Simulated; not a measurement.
**NaScO$_{2}$: a failed or faulty run and its cure**

System: NaScO$_{2}$ (R-3m, 4 atoms in the cell).
Method of the first run: DFT, PBE, plane waves, PAW, no spin polarisation.

The structure was built on a prototype by a generator; it need not be a known phase. Some settings of this run were made unusual or wrong on purpose. The geometry comes from this level: r2SCAN. Text and figures count atoms from 1; the logs count them from 0 in places.

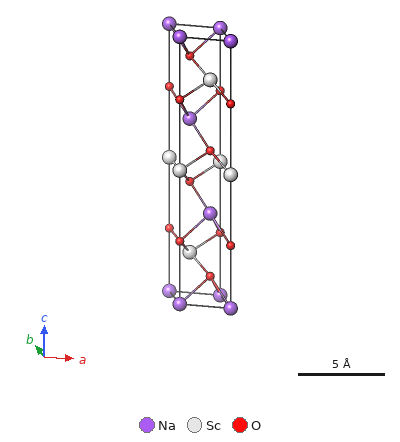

The input geometry (ball-and-stick view of the cell 3 times as large as that of the calculation, set on its symmetry axes, seen slightly off an axis). Near neighbours in the crystal (not all of them lie inside the picture): Na has 6 O at 2.42 Å; Sc has 6 O at 2.13 Å; O has 3 Na at 2.42 Å and 3 Sc at 2.13 Å.

## The input, the first run
```yaml
crystal:
  lattice:
    - [1.5781756986, 0.9111601644, 5.3957262381]
    - [-1.5781756986, 0.9111601644, 5.3957262381]
    - [0.0, -1.8223203288, 5.3957262381]
  atoms:
    - { symbol: Na, position: [1.0, 0.0, 0.0] }
    - { symbol: Sc, position: [0.5, 0.5, 0.5] }
    - { symbol: O, position: [0.2348513435, 0.2348513435, 0.2348513435] }
    - { symbol: O, position: [0.7651486565, 0.7651486565, 0.7651486565] }
kpoints:
  mp_grid: { grid: [1, 1, 8] }
hamiltonian:
  xc: pbe
scf:
  occupations: { method: fixed }
  n_extra_bands: 5
output:
  forces: true
  stress: true
  eigenvalues: true
```

Launched with:
```bash
dft run input.yaml --threads 4 --pin off --max-ram 3686MiB --backend cpu --events-out ev --progress --plain --runs-dir out
```

Hardware: 4 threads of an x86-64 CPU, shared host.

## Output, shortened to warnings, some set-up lines, iterations and results (the first run)
```
Warning: crystal.symmetry: narrowed to the stabiliser of the k-point mesh — unitary ops 12 → 4; excluded 8 operations that carry a point of the 1×1×8 mesh (shift [0, 0, 0]) off the mesh (the run samples exactly the mesh kpoints.mp_grid names, as under crystal.symmetry.detect: false, and its converged state has the mesh's symmetry, not the crystal's; ε∞, the Born charges and the force constants of …
Basis set: ecut = 420 eV, 907 PW (Γ), FFT grids on a1−a3, a2−a3, a3, exchange–correlation on 48×48×80 points (8 copies of the dense FFT grid, shifted against one another)
Symmetry: 4 space group operations
k-points: 5 of 8
Initial density: superposition of atomic densities (neutral atoms: chi_scale 0, normalization atom), corrected by the library's trained network
[...]
SCF iter   1: F=—  HF=-4762.267511 eV  |F-HF|=—  |Δ(HF+E_count)|=         —  Δρ=2.62e-2  dr2=1.89e-1  ethr=1.77e-3  ⟨swp⟩=4.0  Hψ=408  notcnv=0  defer=9
SCF iter   2: F=—  HF=-4762.249193 eV  |F-HF|=—  |Δ(HF+E_count)|=   1.83e-2  Δρ=1.33e-2  dr2=4.10e-2  ethr=5.90e-4  ⟨swp⟩=2.0  Hψ=185  notcnv=0  defer=13
SCF iter   3: F=—  HF=-4762.256967 eV  |F-HF|=—  |Δ(HF+E_count)|=   7.77e-3  Δρ=7.40e-3  dr2=2.01e-2  ethr=1.28e-4  ⟨swp⟩=2.0  Hψ=150  notcnv=0  defer=13
SCF iter   4: F=—  HF=-4762.256679 eV  |F-HF|=—  |Δ(HF+E_count)|=   2.88e-4  Δρ=2.46e-3  dr2=2.87e-3  ethr=6.29e-5  ⟨swp⟩=2.0  Hψ=147  notcnv=0  defer=13
SCF iter   5: F=—  HF=-4762.256497 eV  |F-HF|=—  |Δ(HF+E_count)|=   1.82e-4  Δρ=4.53e-4  dr2=5.81e-5  ethr=8.96e-6  ⟨swp⟩=2.0  Hψ=137  notcnv=0  defer=15
SCF iter   6: F=—  HF=-4762.256528 eV  |F-HF|=—  |Δ(HF+E_count)|=   3.06e-5  Δρ=8.45e-5  dr2=1.45e-6  ethr=1.81e-7  ⟨swp⟩=2.0  Hψ=134  notcnv=0  defer=7
SCF iter   7: F=-4762.256530 eV  HF=-4762.256530 eV  |F-HF|=5.66e-8  |Δ(HF+E_count)|=   2.00e-6  Δρ=1.46e-5  dr2=3.09e-8  ethr=3.13e-10  ⟨swp⟩=8.0  Hψ=560  notcnv=0
SCF 1 converged in 7 iterations: F = -4762.256530 eV  dr2 = 3.09e-8
SCF converged after 7 iterations
Free energy (F): -4762.256530 eV
Harris-Foulkes:  -4762.256530 eV  (|F-HF|=5.66e-8)
Internal energy: -4762.256530 eV  (E = F + TS)
E sigma→0 (E₀):  -4762.256530 eV
Fermi energy:    7.450312 eV
--- Per-component energies (eV) ---
  E_band       = -318.088052
  E_kinetic    = 741.186414
  E_local      = -2473.419310  (includes V_loc(G=0)·N_el)
  E_nonlocal   = 290.581233
  E_hartree    = 861.359660
  E_xc         = -295.340132
  E_vxc        = -373.444697  (∫ρ·V_xc dr)
  E_paw        = -1534.070224  (= ΣΔE_a)
  E_vpaw       = -225.714683  (= ΣTr[D̂ρ^β])
  E_aug_tail   = 0.004954  (compensation charges beyond the density's cutoff)
  E_ewald      = -2352.559126
  E_smearing   = -0.000000  (= −TS)
  E_closure    = 0.000000  (closes the sum)
  Σ components = -4762.256530   (vs F -4762.256530, Δ=0.00e0)
--- Forces (eV/Å), atoms counted from 1 ---
  atom   1  Na     0.00000000    -0.00000000    -0.00000000
  atom   2  Sc     0.00000000     0.00000000     0.00000000
  atom   3  O      0.00000000    -1.33499906    -1.71513210
  atom   4  O      0.00000000     1.33499906     1.71513210
  max |Σ_I F_I| component: 2.22e-16 eV/Å
--- Stress (GPa, compression-positive) ---
       27.767632      -0.000000       0.000000
       -0.000000      -1.165075     -11.957922
        0.000000     -11.957921      -8.829189
  P = ⅓ Tr σ = 5.9245 GPa (59.245 kbar)
```

Diagnose this run and give a change of the input that cures it.

Answer. Some settings of this run were drawn to be unusual or wrong. It converged; results that depend on the unusual settings are not reference values. Warnings of the run: the k-point mesh lowers the symmetry that the run can use.

A run of the same system that converges differs from this input as follows (lines with − go, lines with + come):
```diff
-  mp_grid: { grid: [1, 1, 8] }
+  mp_grid: { grid: [6, 6, 6] }
```

## Output, shortened to warnings, some set-up lines, iterations and results (the second run)
```
Basis set: ecut = 420 eV, 907 PW (Γ), FFT grids on a1−a3, a2−a3, a3, exchange–correlation on 48×48×80 points (8 copies of the dense FFT grid, shifted against one another)
Symmetry: 12 space group operations
k-points: 32 of 216
Initial density: superposition of atomic densities (neutral atoms: chi_scale 0, normalization atom), corrected by the library's trained network
[...]
SCF iter   1: F=—  HF=-4763.514443 eV  |F-HF|=—  |Δ(HF+E_count)|=         —  Δρ=8.28e-4  dr2=8.79e-5  ethr=1.77e-3  ⟨swp⟩=3.6  Hψ=2621  notcnv=0  defer=75
SCF iter   2: F=—  HF=-4763.514243 eV  |F-HF|=—  |Δ(HF+E_count)|=   2.00e-4  Δρ=4.02e-4  dr2=2.30e-5  ethr=2.75e-7  ⟨swp⟩=2.0  Hψ=1481  notcnv=0  defer=87
SCF iter   3: F=—  HF=-4763.514338 eV  |F-HF|=—  |Δ(HF+E_count)|=   9.46e-5  Δρ=2.38e-4  dr2=1.76e-5  ethr=7.20e-8  ⟨swp⟩=2.0  Hψ=1077  notcnv=0  defer=96
SCF iter   4: F=—  HF=-4763.514355 eV  |F-HF|=—  |Δ(HF+E_count)|=   1.69e-5  Δρ=3.64e-5  dr2=2.96e-7  ethr=5.50e-8  ⟨swp⟩=2.0  Hψ=876  notcnv=0  defer=96
SCF iter   5: F=-4763.514356 eV  HF=-4763.514356 eV  |F-HF|=4.58e-8  |Δ(HF+E_count)|=   1.02e-6  Δρ=7.78e-6  dr2=8.18e-9  ethr=9.25e-10  ⟨swp⟩=2.0  Hψ=890  notcnv=0  defer=96
SCF iter   6: F=-4763.514356 eV  HF=-4763.514356 eV  |F-HF|=6.28e-10  |Δ(HF+E_count)|=   4.85e-8  Δρ=1.17e-6  dr2=2.90e-10  ethr=2.56e-11  ⟨swp⟩=6.5  Hψ=2890  notcnv=0
SCF 1 converged in 6 iterations: F = -4763.514356 eV  dr2 = 2.90e-10
SCF converged after 6 iterations
Free energy (F): -4763.514356 eV
Harris-Foulkes:  -4763.514356 eV  (|F-HF|=6.28e-10)
Internal energy: -4763.514356 eV  (E = F + TS)
E sigma→0 (E₀):  -4763.514356 eV
Fermi energy:    7.194286 eV
--- Per-component energies (eV) ---
  E_band       = -323.532997
  E_kinetic    = 738.341951
  E_local      = -2467.492532  (includes V_loc(G=0)·N_el)
  E_nonlocal   = 289.830643
  E_hartree    = 856.943662
  E_xc         = -295.240167
  E_vxc        = -373.334389  (∫ρ·V_xc dr)
  E_paw        = -1533.343667  (= ΣΔE_a)
  E_vpaw       = -224.771224  (= ΣTr[D̂ρ^β])
  E_aug_tail   = 0.004880  (compensation charges beyond the density's cutoff)
  E_ewald      = -2352.559126
  E_smearing   = -0.000000  (= −TS)
  E_closure    = 0.000000  (closes the sum)
  Σ components = -4763.514356   (vs F -4763.514356, Δ=0.00e0)
--- Forces (eV/Å), atoms counted from 1 ---
  atom   1  Na     0.00000000     0.00000000     0.00000000
  atom   2  Sc    -0.00000000     0.00000000    -0.00000000
  atom   3  O     -0.00000000     0.00000000     0.07817309
  atom   4  O     -0.00000000    -0.00000000    -0.07817309
  max |Σ_I F_I| component: 2.78e-17 eV/Å
--- Stress (GPa, compression-positive) ---
        3.307773       0.000000      -0.000000
        0.000000       3.307773       0.000000
       -0.000000       0.000000       3.470484
  P = ⅓ Tr σ = 3.3620 GPa (33.620 kbar)
```

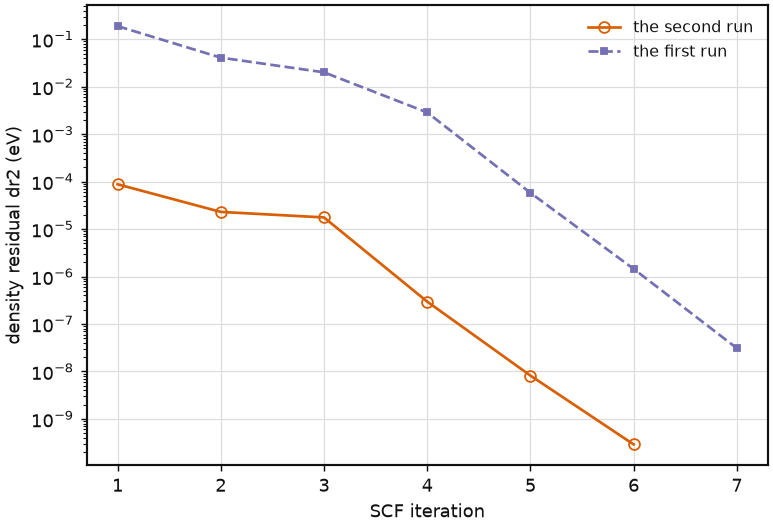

Convergence of the two runs: density residual dr2 against the SCF iteration. The second run takes 6 iterations in all, and the first run takes 7.

## The two runs side by side

| quantity | the first run | the second run |
| --- | --- | --- |
| outcome | converged | converged |
| free energy per atom (eV) | −1190.5641 | −1190.8786 |
| gap on the mesh (eV) | 4.33 | 4.06 |
| pressure (GPa) | 5.92 | 3.36 |
| largest force (eV/Å) | 2.173 | 0.078 |
| SCF iterations | 7 | 6 |
| irreducible k-points | 5 | 32 |
| plane waves at Γ | 907 | 907 |

The free energy of the second run is 314.5 meV per atom lower, which measures how much it depends on this numerical setting. The gap on the mesh goes from 4.33 to 4.06 eV. The pressure goes from 5.92 to 3.36 GPa. The largest force goes from 2.173 to 0.078 eV/Å. The SCF takes 6 iterations against 7. The irreducible k-points go from 5 to 32.

Run times: of two timed runs behind this (inputs of 4 atoms), the shorter took 0.36 s of wall time and the longer 0.53 s, on 4 threads (processor not recorded). For example: PBE single point, 0.53 s. The program was a development build.
